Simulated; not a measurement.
# Run report: TaC, geometry relaxation

The run: geometry relaxation of TaC (Fm-3m, 2 atoms in the cell). Method and program: DFT, PBE, PAW with the program's default frozen-core files, scalar-relativistic, no spin polarisation.

The structure was built on a prototype by a generator; it need not be a known phase. Its volume is 0.62 times that of the source entry. It belongs to a series of runs on one base structure; here: rocksalt relaxed under pressure, PAW files. Figures and captions count atoms from 1; the log counts them from 0 in places.

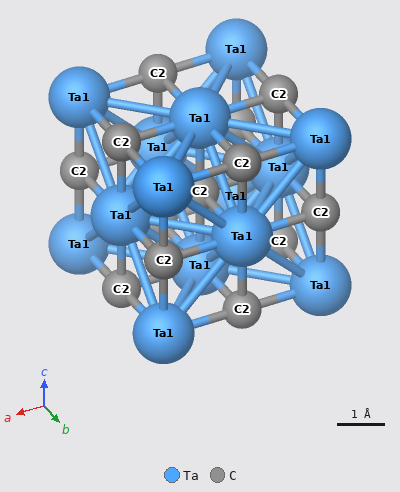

Figure 1. The input geometry (ball-and-stick view of the cell 4 times as large as that of the calculation, set on its symmetry axes, seen at an oblique angle; atoms are numbered from 1 in the order of the input).

**The input**
```yaml
crystal:
  lattice:
    - [0.0, 1.9082428807, 1.9082428807]
    - [1.9082428807, 0.0, 1.9082428807]
    - [1.9082428807, 1.9082428807, 0.0]
  atoms:
    - { symbol: Ta, position: [0.0, 0.0, 0.0] }
    - { symbol: C, position: [0.5, 0.5, 0.5] }
kpoints:
  mp_grid: { grid: [18, 18, 18] }
scf:
  occupations: { method: fermi_dirac, width: 0.1 }
hamiltonian:
  xc: pbe
  pseudopotentials: { kind: paw }
output:
  forces: true
  stress: true
  eigenvalues: true
relax:
  f_tol: 0.005
  max_steps: 40
  cell: { p_target: 410.0, stress_tol: 0.205 }
```

Launch command:
```bash
dft run input.yaml --threads 1 --pin off --max-ram 3584MiB --backend cpu --events-out ev --progress --plain --runs-dir out
```

**What the program printed**
```
Engine: dft, x86_64-unknown-linux-gnu
Pseudopotentials: kind: paw
Pseudopotential: Ta, paw, valence charge 13, recommended cutoff 420 eV (normal), Ta.paw
Pseudopotential: C, paw, valence charge 4, recommended cutoff 420 eV (normal), C.paw
Functional definition: PBE
  parameter kappa = 0.804
  parameter beta = 0.06672455060314922
  exchange = pbe_x(kappa = kappa, mu = beta*pi^2/3)
  correlation = pbe_c(beta = beta)
Crystal: 2 atoms, lattice volume = 13.897 Å³
Basis set: ecut = 420 eV, 283 PW (Γ), exchange–correlation on 40×40×40 points (8 copies of the dense FFT grid, shifted against one another)
Bands: 13, of which v1, the nominal top of the filled ones, is band 9 counted from 1 (8 counted from 0)
Symmetry: 48 space group operations
Space group: Fm-3m (ITA 225), of the structure as read, at distance tolerance 2.4e-5 Å
k-points: 195 of 5832
Non-local potential: Ta, projectors of the file, l = 0: 3, l = 1: 2, l = 2: 2, l = 3: 1
Non-local potential: C, projectors of the file, l = 0: 2, l = 1: 2, l = 2: 1
PAW form: soft (Blöchl's): semilocal exchange-correlation on the pseudo side does not see the compensation charge
PAW one-centre angular grid: Ta, 590 points (default); XC on 64 Gauss nodes
PAW one-centre angular grid: C, 110 points (default); XC on 64 Gauss nodes
Initial density: superposition of atomic densities (neutral atoms: chi_scale 0, normalization atom), corrected by the library's trained network
Initial wavefunctions: pseudopotential atomic-orbital guess
Functional: x = pbe(κ = 0.804, μ = 0.2195149727645171), c = pbe(β = 0.06672455060314922)
SCF iter   1: F=—  HF=-10177.099027 eV  |F-HF|=—  |Δ(HF+E_count)|=         —  Δρ=2.54e-2  dr2=6.36e-2  ethr=1.77e-3  ⟨swp⟩=5.4  Hψ=14212  notcnv=0
preconditioner: auto → none  [metal: Δε(μ)=0.024 eV  Ē_g=26.005 eV  σ=0.100 eV  W_gap=0.06  n_scr=0 (ndim 8)  ℏωp=38.6 eV  f_vac=0.000  D(μ)=0.53/eV (n_scr^D=0)]
SCF iter   2: F=—  HF=-10177.083487 eV  |F-HF|=—  |Δ(HF+E_count)|=   1.55e-2  Δρ=1.11e-2  dr2=1.03e-2  ethr=3.74e-4  ⟨swp⟩=1.3  Hψ=4171  notcnv=0
SCF iter   3: F=—  HF=-10177.082336 eV  |F-HF|=—  |Δ(HF+E_count)|=   1.15e-3  Δρ=1.34e-3  dr2=8.32e-5  ethr=6.08e-5  ⟨swp⟩=2.5  Hψ=3390  notcnv=0
SCF iter   4: F=—  HF=-10177.082362 eV  |F-HF|=—  |Δ(HF+E_count)|=   2.59e-5  Δρ=8.42e-5  dr2=2.10e-7  ethr=4.89e-7  ⟨swp⟩=2.3  Hψ=3987  notcnv=0
iter 5 did not close the SCF: its close was put off for the readings that it lacked (scf_convergence_deferred on its scf_iter line)
SCF iter   5: F=-10177.082362 eV  HF=-10177.082362 eV  |F-HF|=1.22e-9  |Δ(HF+E_count)|=   1.94e-7  Δρ=1.00e-5  dr2=3.07e-9  ethr=1.24e-9  ⟨swp⟩=2.4  Hψ=3882  notcnv=0
SCF iter   6: F=-10177.082362 eV  HF=-10177.082362 eV  |F-HF|=3.64e-12  |Δ(HF+E_count)|=   1.80e-9  Δρ=2.93e-7  dr2=7.31e-12  ethr=1.81e-11  ⟨swp⟩=2.5  Hψ=9264  notcnv=0
SCF 1 converged in 6 iterations: F = -10177.082362 eV  dr2 = 7.31e-12
  greatest PAW one-centre occupation: 1.000 electrons in one spin orbital (limit 2), on the Ta atom at site 0 (counted from 0), in its partial waves of l = 0
relax step   1: F+E_penalty+E_count = -10177.08236212 eV  Δ(F+E_penalty+E_count) = +0.000e0 eV  max|allowed force component| = 4.470e-30 eV/Å  Δτ_max = 0.0000 Å  P = +411.886 GPa  Ω = 13.897 Å³  (6 SCF iters, dr2 threshold 1.00e-7 eV, accepted)
Crystal: 2 atoms, lattice volume = 13.924 Å³
Initial density: handed on by an earlier stage of this run
Initial wavefunctions: those handed on with the density
iter 1 solved again at ethr=2.69e-7 eV; its pass at ethr=3.10e-3 eV (dr2=4.58e-5 eV) is discarded
SCF iter   1: F=—  HF=-10177.150816 eV  |F-HF|=—  |Δ(HF+E_count)|=         —  Δρ=6.15e-4  dr2=4.51e-5  ethr=2.69e-7  ⟨swp⟩=1.7  Hψ=15108  notcnv=0
preconditioner: auto → none  [metal: Δε(μ)=0.019 eV  Ē_g=25.958 eV  σ=0.100 eV  W_gap=0.05  n_scr=0 (ndim 8)  ℏωp=38.5 eV  f_vac=0.000  D(μ)=0.52/eV (n_scr^D=0)]
SCF iter   2: F=—  HF=-10177.150807 eV  |F-HF|=—  |Δ(HF+E_count)|=   8.93e-6  Δρ=2.26e-4  dr2=6.35e-6  ethr=2.65e-7  ⟨swp⟩=1.8  Hψ=3032  notcnv=0
iter 3 did not close the SCF: its close was put off for the readings that it lacked (scf_convergence_deferred on its scf_iter line)
SCF iter   3: F=-10177.150806 eV  HF=-10177.150806 eV  |F-HF|=5.95e-9  |Δ(HF+E_count)|=   1.30e-6  Δρ=2.09e-5  dr2=3.24e-8  ethr=3.73e-8  ⟨swp⟩=2.1  Hψ=3134  notcnv=0
iter 4 did not close the SCF: its close was put off for the readings that it lacked (scf_convergence_deferred on its scf_iter line)
SCF iter   4: F=-10177.150806 eV  HF=-10177.150806 eV  |F-HF|=6.00e-11  |Δ(HF+E_count)|=   1.18e-8  Δρ=2.90e-6  dr2=5.14e-10  ethr=1.90e-10  ⟨swp⟩=2.2  Hψ=3599  notcnv=0
iter 5 did not close the SCF: its close was put off for the readings that it lacked (scf_convergence_deferred on its scf_iter line)
SCF iter   5: F=-10177.150806 eV  HF=-10177.150806 eV  |F-HF|=3.64e-12  |Δ(HF+E_count)|=  1.64e-10  Δρ=3.07e-7  dr2=7.34e-12  ethr=3.02e-12  ⟨swp⟩=2.1  Hψ=3950  notcnv=0
SCF iter   6: F=-10177.150806 eV  HF=-10177.150806 eV  |F-HF|=5.46e-12  |Δ(HF+E_count)|=  3.64e-12  Δρ=4.90e-8  dr2=2.55e-13  ethr=1.00e-12  ⟨swp⟩=1.0  Hψ=5850  notcnv=0
SCF 2 converged in 6 iterations: F = -10177.150806 eV  dr2 = 2.55e-13
relax step   2: F+E_penalty+E_count = -10177.15080594 eV  Δ(F+E_penalty+E_count) = -6.844e-2 eV  max|allowed force component| = 3.616e-30 eV/Å  Δτ_max = 0.0000 Å  P = +408.655 GPa  Ω = 13.924 Å³  energy of the carried Pulay correction = -9.127e-5 eV  (6 SCF iters, dr2 threshold 2.00e-7 eV, accepted)
Crystal: 2 atoms, lattice volume = 13.913 Å³
iter 1 solved again at ethr=4.65e-8 eV; its pass at ethr=3.10e-3 eV (dr2=7.91e-6 eV) is discarded
SCF iter   1: F=—  HF=-10177.122352 eV  |F-HF|=—  |Δ(HF+E_count)|=         —  Δρ=2.55e-4  dr2=7.78e-6  ethr=4.65e-8  ⟨swp⟩=1.6  Hψ=15020  notcnv=0
preconditioner: auto → none  [metal: Δε(μ)=0.021 eV  Ē_g=25.967 eV  σ=0.100 eV  W_gap=0.05  n_scr=0 (ndim 8)  ℏωp=38.6 eV  f_vac=0.000  D(μ)=0.52/eV (n_scr^D=0)]
SCF iter   2: F=—  HF=-10177.122352 eV  |F-HF|=—  |Δ(HF+E_count)|=   3.72e-7  Δρ=9.40e-5  dr2=1.10e-6  ethr=4.58e-8  ⟨swp⟩=1.7  Hψ=3016  notcnv=0
iter 3 did not close the SCF: its close was put off for the readings that it lacked (scf_convergence_deferred on its scf_iter line)
SCF iter   3: F=-10177.122352 eV  HF=-10177.122352 eV  |F-HF|=1.08e-9  |Δ(HF+E_count)|=   2.27e-7  Δρ=8.66e-6  dr2=5.49e-9  ethr=6.48e-9  ⟨swp⟩=2.1  Hψ=3128  notcnv=0
iter 4 did not close the SCF: its close was put off for the readings that it lacked (scf_convergence_deferred on its scf_iter line)
SCF iter   4: F=-10177.122352 eV  HF=-10177.122352 eV  |F-HF|=5.46e-12  |Δ(HF+E_count)|=   2.09e-9  Δρ=1.24e-6  dr2=9.41e-11  ethr=3.23e-11  ⟨swp⟩=2.2  Hψ=3588  notcnv=0
iter 5 did not close the SCF: its close was put off for the readings that it lacked (scf_convergence_deferred on its scf_iter line)
SCF iter   5: F=-10177.122352 eV  HF=-10177.122352 eV  |F-HF|=1.09e-11  |Δ(HF+E_count)|=  3.64e-11  Δρ=1.27e-7  dr2=1.26e-12  ethr=1.00e-12  ⟨swp⟩=2.5  Hψ=4034  notcnv=0
SCF iter   6: F=-10177.122352 eV  HF=-10177.122352 eV  |F-HF|=3.64e-12  |Δ(HF+E_count)|=  5.46e-12  Δρ=2.01e-8  dr2=4.27e-14  ethr=1.00e-12  ⟨swp⟩=1.0  Hψ=5850  notcnv=0
SCF 3 converged in 6 iterations: F = -10177.122352 eV  dr2 = 4.27e-14
relax step   3: F+E_penalty+E_count = -10177.12235164 eV  Δ(F+E_penalty+E_count) = +2.845e-2 eV  max|allowed force component| = 2.860e-30 eV/Å  Δτ_max = 0.0000 Å  P = +409.999 GPa  Ω = 13.913 Å³  energy of the carried Pulay correction = -5.326e-5 eV  (6 SCF iters, dr2 threshold 2.00e-7 eV, accepted)
Initial wavefunctions: pseudopotential atomic-orbital guess (no wavefunctions were taken with the density)
iter 1 solved again at ethr=2.42e-8 eV; its pass at ethr=3.10e-3 eV (dr2=4.11e-6 eV) is discarded
SCF iter   1: F=—  HF=-10177.122408 eV  |F-HF|=—  |Δ(HF+E_count)|=         —  Δρ=6.39e-6  dr2=7.58e-10  ethr=2.42e-8  ⟨swp⟩=3.6  Hψ=21402  notcnv=0
preconditioner: auto → none  [metal: Δε(μ)=0.020 eV  Ē_g=25.967 eV  σ=0.100 eV  W_gap=0.05  n_scr=0 (ndim 8)  ℏωp=38.6 eV  f_vac=0.000  D(μ)=0.52/eV (n_scr^D=0)]
SCF iter   2: F=—  HF=-10177.122410 eV  |F-HF|=—  |Δ(HF+E_count)|=   1.78e-6  Δρ=3.06e-6  dr2=1.81e-10  ethr=4.46e-12  ⟨swp⟩=2.8  Hψ=4708  notcnv=0
iter 3 did not close the SCF: its close was put off for the readings that it lacked (scf_convergence_deferred on its scf_iter line)
SCF iter   3: F=-10177.122410 eV  HF=-10177.122410 eV  |F-HF|=1.46e-11  |Δ(HF+E_count)|=  2.44e-10  Δρ=4.19e-7  dr2=1.38e-11  ethr=1.07e-12  ⟨swp⟩=2.0  Hψ=3410  notcnv=0
iter 4 did not close the SCF: its close was put off for the readings that it lacked (scf_convergence_deferred on its scf_iter line)
SCF iter   4: F=-10177.122410 eV  HF=-10177.122410 eV  |F-HF|=1.82e-12  |Δ(HF+E_count)|=  5.46e-12  Δρ=2.02e-7  dr2=2.88e-12  ethr=1.00e-12  ⟨swp⟩=1.0  Hψ=2535  notcnv=0
iter 5 did not close the SCF: its close was put off for the readings that it lacked (scf_convergence_deferred on its scf_iter line)
SCF iter   5: F=-10177.122410 eV  HF=-10177.122410 eV  |F-HF|=9.09e-12  |Δ(HF+E_count)|=  3.64e-12  Δρ=1.31e-8  dr2=1.89e-14  ethr=1.00e-12  ⟨swp⟩=1.0  Hψ=2535  notcnv=0
iter 6 did not close the SCF: its close was put off for the readings that it lacked (scf_convergence_deferred on its scf_iter line)
SCF iter   6: F=-10177.122410 eV  HF=-10177.122410 eV  |F-HF|=5.46e-12  |Δ(HF+E_count)|=  3.64e-12  Δρ=5.58e-9  dr2=1.97e-15  ethr=1.00e-12  ⟨swp⟩=1.0  Hψ=2535  notcnv=0
SCF iter   7: F=-10177.122410 eV  HF=-10177.122410 eV  |F-HF|=1.82e-12  |Δ(HF+E_count)|=  3.64e-12  Δρ=3.27e-9  dr2=1.06e-15  ethr=1.00e-12  ⟨swp⟩=1.0  Hψ=5851  notcnv=0
SCF 4 converged in 7 iterations: F = -10177.122410 eV  dr2 = 1.06e-15
relax step   4: F+E_penalty+E_count = -10177.12240953 eV  Δ(F+E_penalty+E_count) = -5.789e-5 eV  max|allowed force component| = 3.911e-30 eV/Å  Δτ_max = 0.0000 Å  P = +410.004 GPa  Ω = 13.913 Å³  stress off target by 4.10e-3 GPa  SCF on the basis re-selected at this cell (its energy is not comparable with the rows above)  (7 SCF iters)
```

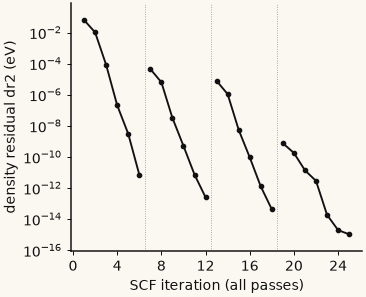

Figure 2. Convergence of the self-consistent field: density residual dr2 against the SCF iteration. The dotted lines part the SCF passes of the relaxation: geometry steps, rejected trials and re-solves on a re-selected basis. The passes take 6, 6, 6 and 7 iterations.

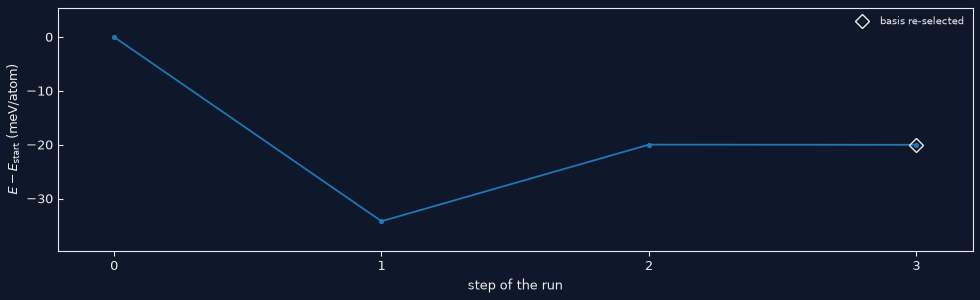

Figure 3. Progress of the relaxation, step by step (the first geometry is step 0 here and step 1 in the log). The energy falls by 20.0 meV per atom in 2 geometry steps. All forces vanish by symmetry, so only the cell relaxes. The pressure goes from 411.89 to 410.00 GPa. No atom moves by more than 0.005 Å relative to the cell. Cell: a = b = c 3.816 → 3.818 Å (0.0 %). Volume +0.1 %. The space group stays Fm-3m (No. 225). A last SCF at the same geometry on a re-selected plane-wave basis shifts the energy by next to nothing (0.0 meV per atom).

```
basis re-selected at this cell: Δ(F+E_penalty+E_count) = -5.789e-5 eV, ΔP = +0.006 GPa vs the last step (what re-selecting the basis moved, of the pressure what is left beyond the Pulay correction that the steps carried, after the strain that the cell walked since its last selection, with what the two solves' SCF thresholds leave and, on support functions, any second-order correction that the steps lacked; it is no measure of the basis error at this ecutwfc). This SCF's stress stands 4.10e-3 GPa from its target on what of the cell is left free (relax.cell.stress_tol is 2.05e-1 GPa) and its largest allowed force component is 3.91e-30 eV/Å (relax.f_tol is 5.00e-3 eV/Å): within both
SCF converged after 7 iterations
Free energy (F): -10177.122410 eV
Harris-Foulkes:  -10177.122410 eV  (|F-HF|=1.82e-12)
Internal energy: -10177.105751 eV  (E = F + TS)
E sigma→0 (E₀):  -10177.114080 eV
Entropy (-TS):   -0.016659 eV (-8.329 meV/atom)
Fermi energy:    32.081875 eV
--- Per-component energies (eV) ---
  E_band       = 131.302004
  E_kinetic    = 507.145423
  E_local      = -261.916268  (includes V_loc(G=0)·N_el)
  E_nonlocal   = 53.765128
  E_hartree    = 122.527799
  E_xc         = -281.486219
  E_vxc        = -283.183350  (∫ρ·V_xc dr)
  E_paw        = -8503.885283  (= ΣΔE_a)
  E_vpaw       = -129.564654  (= ΣTr[D̂ρ^β])
  E_aug_tail   = 0.000127  (compensation charges beyond the density's cutoff)
  E_ewald      = -1813.256457
  E_smearing   = -0.016659  (= −TS)
  E_closure    = 0.000000  (closes the sum)
  Σ components = -10177.122410   (vs F -10177.122410, Δ=0.00e0)
--- Forces (eV/Å), atoms counted from 1 ---
  atom   1  Ta    -0.00000000     0.00000000    -0.00000000
  atom   2  C      0.00000000    -0.00000000    -0.00000000
  max |Σ_I F_I| component: 6.38e-30 eV/Å
--- Stress (GPa, compression-positive) ---
      410.004099       0.000000       0.000000
        0.000000     410.004099       0.000000
        0.000000       0.000000     410.004099
  P = ⅓ Tr σ = 410.0041 GPa (4100.041 kbar)
--- Band table (eV; the first three rows and the last of 195) ---
  k-point 0: bands = ["-35.7195", "-1.5026", "-1.5026", "-1.5026", "14.5040", "29.5004", "29.5004", "29.5004", "31.3769", "31.3769", "31.3769", "33.3073", "33.3073"]
  k-point 1: bands = ["-35.7081", "-1.6304", "-1.5117", "-1.5117", "14.6934", "28.9474", "29.3901", "29.3901", "30.6808", "30.6808", "31.7505", "34.4119", "34.4119"]
  k-point 2: bands = ["-35.6750", "-1.9855", "-1.5377", "-1.5377", "15.2269", "27.8944", "28.5032", "28.5032", "30.5802", "30.5802", "32.3258", "36.2857", "36.2857"]
  k-point 194: bands = ["-35.1911", "-3.8121", "-3.4939", "-2.7835", "17.9068", "24.7001", "25.9128", "26.7220", "34.0367", "35.5981", "40.0064", "41.9997", "45.3057"]
--- Relaxed structure (3 steps of the walk, 3 accepted, 1 SCFs on fresh bases) ---
  F+E_penalty+E_count = -10177.12240953 eV   max|allowed force component| = 3.911e-30 eV/Å   (the final SCF, on the basis selected at the relaxed cell)
  cell:  # Å, volume = 13.9129 Å³
    - [2.98357917082441e-34, 1.9089571688513907, 1.9089571688513907]
    - [1.9089571688513907, 6.422955293028932e-34, 1.9089571688513907]
    - [1.9089571688513907, 1.9089571688513907, 1.2865814383061365e-33]
  atoms:
    - { symbol: Ta, position: [-4.106725136841384e-38, 1.4784210492785406e-37, 1.4784210492777935e-37] }
    - { symbol: C, position: [0.5, 0.5, 0.5] }
```

**Trajectory as extended XYZ (Å, eV, eV/Å), 4 frames, from step=1 to step=4**
```
2
Lattice="0.0000 1.9082 1.9082 1.9082 0.0000 1.9082 1.9082 1.9082 0.0000" Properties=species:S:1:pos:R:3:forces:R:3 step=1 energy=-10177.08236 pressure_GPa=411.89
Ta    0.0000    0.0000    0.0000    0.0000   0.0000   0.0000
C     1.9082    1.9082    1.9082    0.0000   0.0000   0.0000
2
Lattice="0.0000 1.9095 1.9095 1.9095 0.0000 1.9095 1.9095 1.9095 0.0000" Properties=species:S:1:pos:R:3:forces:R:3 step=2 energy=-10177.15081 pressure_GPa=408.66
Ta    0.0000    0.0000    0.0000    0.0000   0.0000   0.0000
C     1.9095    1.9095    1.9095    0.0000   0.0000   0.0000
2
Lattice="0.0000 1.9090 1.9090 1.9090 0.0000 1.9090 1.9090 1.9090 0.0000" Properties=species:S:1:pos:R:3:forces:R:3 step=3 energy=-10177.12235 pressure_GPa=410.00
Ta    0.0000    0.0000    0.0000    0.0000   0.0000   0.0000
C     1.9090    1.9090    1.9090    0.0000   0.0000   0.0000
2
Lattice="0.0000 1.9090 1.9090 1.9090 0.0000 1.9090 1.9090 1.9090 0.0000" Properties=species:S:1:pos:R:3:forces:R:3 step=4 energy=-10177.12241 pressure_GPa=410.00
Ta    0.0000    0.0000    0.0000    0.0000   0.0000   0.0000
C     1.9090    1.9090    1.9090    0.0000   0.0000   0.0000
```

**Results in brief**

- outcome: converged
- space group (tolerance 0.01 Å): Fm-3m (225)
- electrons treated: 17
- free energy: −10177.1224 eV
- Fermi energy: 32.082 eV
- pressure: 410.00 GPa
- final volume: 13.91 Å³
- largest force (length of the vector) at the end: under 0.001 eV/Å
- final cell: a = 2.700 Å, b = 2.700 Å, c = 2.700 Å, α = 60.00°, β = 60.00°, γ = 60.00°
- hardware: 1 thread of Intel Xeon @ 2.50GHz (Skylake/Cascade Lake), 32 GiB of memory available, shared host
- wall time: 11 s
- peak memory: 0.39 GiB

**Notes**

Spin–orbit coupling is left out, which matters for Ta. The cell was relaxed to the target pressure of the input; what is minimised is then the enthalpy E + pV.
